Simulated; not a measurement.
# Calculations on HfN

### Relaxation

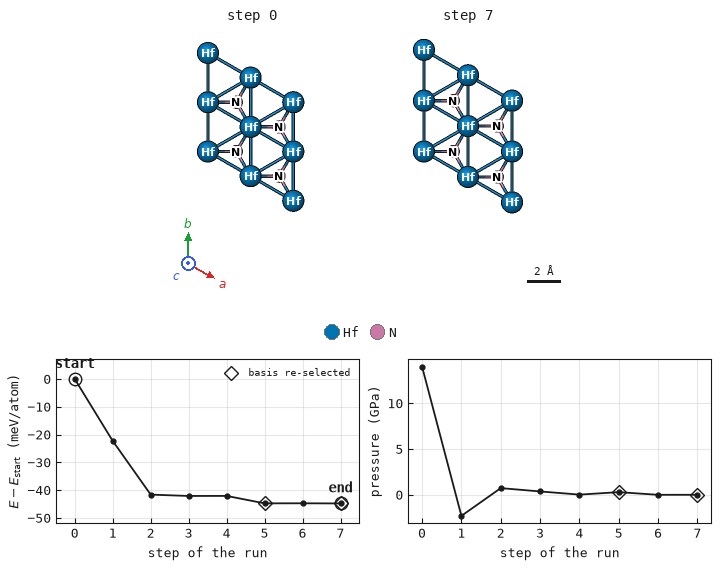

First and last geometry of a relaxation of crystalline HfN (built on the WC type), with the history of the run. Style: ball-and-stick. Shown: the cell of the calculation, repeated 2 × 2 × 1 with one cell outlined, along the c axis.

All numbers below come from DFT PBE, scalar-relativistic, plane waves, PAW. Settings: plane-wave cutoff 420 eV; k-point mesh 14 × 14 × 12; occupations gaussian; smearing width 0.05 eV; no spin polarisation; cell and atoms relaxed; force threshold 0.01 eV/Å; at most 60 steps.

Did the run converge, and what did it change?

Answer. It converged. After 5 accepted moves (7 points after the start) the energy has fallen by 44.7 meV per atom. All forces vanish by symmetry, so only the cell relaxes. Pressure: 14.02 GPa at the start and 0.01 GPa at the end. At 2 points the geometry stayed and the basis and grid were re-selected for the new cell (energy shift of 2.7 meV per atom at most each time). The atoms keep their places relative to the cell (all moves are under 0.005 Å). Cell: a = b 3.003 → 3.099 Å (+3.2 %), c 2.931 → 2.913 Å (−0.6 %). Volume +5.9 %. Near-neighbour distances that change, for instance: Hf–Hf 3.003 → 3.099 Å, Hf–N 2.270 → 2.307 Å, Hf–Hf 2.931 → 2.913 Å. Among the angles between lasting bonds that change: Hf–N–Hf 80.4° → 78.3°. The space group stays P-6m2 (No. 187).

### A change

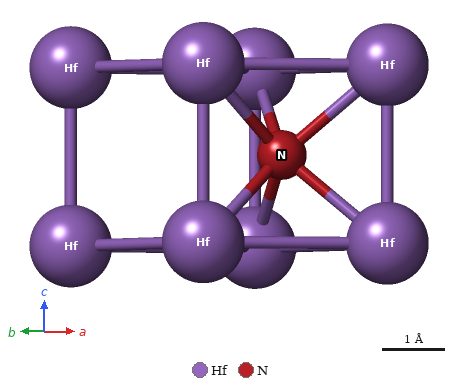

The starting point is a crystal of HfN (built on the WC type). A ball-and-stick model of the cell of the calculation, seen from a free direction.

All numbers below come from DFT PBE, scalar-relativistic, plane waves, PAW. Settings: plane-wave cutoff 420 eV; k-point mesh 14 × 14 × 12; occupations gaussian; smearing width 0.05 eV; no spin polarisation.

Now this is done to it. The cell is strained by +2.0 % along a and none across it (volume +2.0 %), the atoms keeping their fractional coordinates. No relaxation follows.

Input
```yaml
crystal:
  lattice:
    - [3.1609952866, 0.0, 0.0]
    - [-1.5804976433, 2.6838257053, 0.0]
    - [0.0, 0.0, 2.9130017211]
  atoms:
    - { symbol: Hf, position: [0.0, 0.0, 0.0] }
    - { symbol: "N", position: [0.6666666667, 0.3333333333, 0.5] }
basis:
  ecutwfc: 420
  ecutrho_ratio: 4
kpoints:
  mp_grid: { grid: [14, 14, 12] }
hamiltonian:
  xc: pbe
scf:
  occupations: { method: gaussian, width: 0.05 }
output:
  forces: true
  stress: true
  eigenvalues: true
```

Run as
```bash
dft run input.yaml --threads 2 --pin off --max-ram 2662MiB --backend cpu --events-out ev --progress --plain --runs-dir out
```

**What is the effect?**

It costs 6.4 meV per atom. Pressure: 0.0 GPa before, −4.2 GPa after. The principal stresses (compression positive) are −1.7 GPa along c, −2.6 GPa along [1 2 0], −8.3 GPa along a. The largest forces, 0.042 eV/Å, act on Hf1 and N2. Among the bonded contacts that change: Hf–Hf 3.099 → 3.115 to 3.161 Å, Hf–N 2.307 → 2.307 to 2.328 Å. The space group (tolerance 0.01 Å) goes from P-6m2 (No. 187) to Amm2 (No. 38).

Drawn alike, the variant:

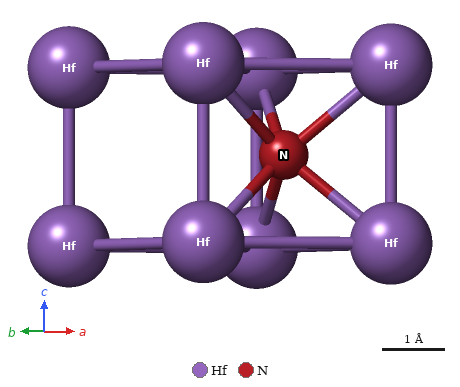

### Distortion

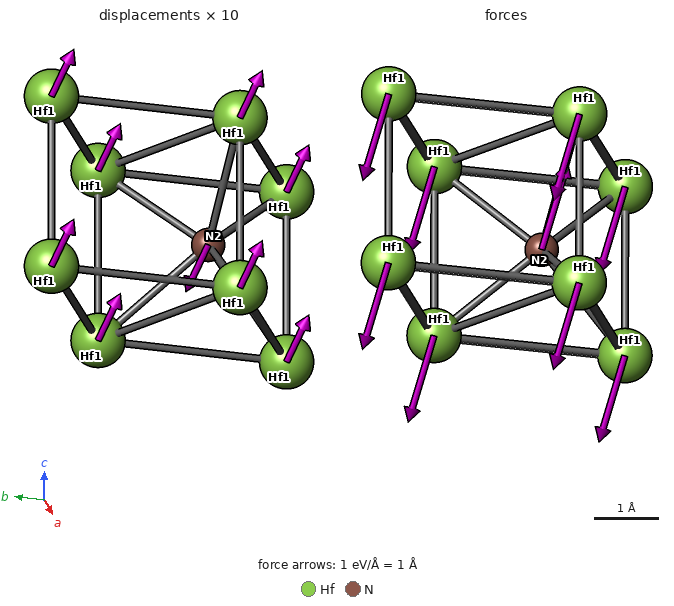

Left: crystalline HfN (built on the WC type), with purple arrows for the displacements applied to it (without the part that the change of the cell carries along). Right: the displaced structure with the computed forces. Besides, the cell is strained by +2.1 % roughly along [1 1 0], +0.8 % along [2 −2 3], −1.0 % roughly along [2 0 −3] (volume +1.8 %). A ball-and-stick model of the cell of the calculation, seen from a free direction.

These are results of an electronic-structure code, DFT PBE, scalar-relativistic, plane waves, PAW, not measurements. Set-up: plane-wave cutoff 420 eV; k-point mesh 14 × 14 × 12; occupations gaussian; smearing width 0.05 eV; no spin polarisation.

Question: How do the forces relate to the distortion?

Answer: Atoms are displaced by 0.09 Å relative to the cell: Hf1 0.09 Å roughly along [−1 −1 1], N2 0.09 Å roughly along [1 1 −1]. No relaxation follows. It costs 66.4 meV per atom. The pressure goes from 0.0 to −0.4 GPa. The principal stresses (compression positive) are 4.5 GPa roughly along [1 0 −3], −0.1 GPa along [1 −2 1], −5.7 GPa roughly along [3 3 1]. The largest forces, 1.5 eV/Å, act on Hf1 and N2; on Hf1 it points roughly along [2 1 −3]. The forces point straight back along the displacements (cosine −0.98). Near-neighbour distances before and after: Hf–N 2.307 → 2.182 to 2.469 Å, Hf–Hf 3.099 → 3.107 to 3.159 Å, Hf–Hf 2.913 → 2.906 Å. The space group (tolerance 0.01 Å) goes from P-6m2 (No. 187) to P1 (No. 1).

Wall times with 2 atoms in the input: PBE single point (2 runs), 7.3 to 21 s each; PBE cell relaxation, 32 s. They ran on 2 threads of Arm Neoverse V2. This isn't a like-for-like benchmark. The hosts were shared, and the program was a development build.
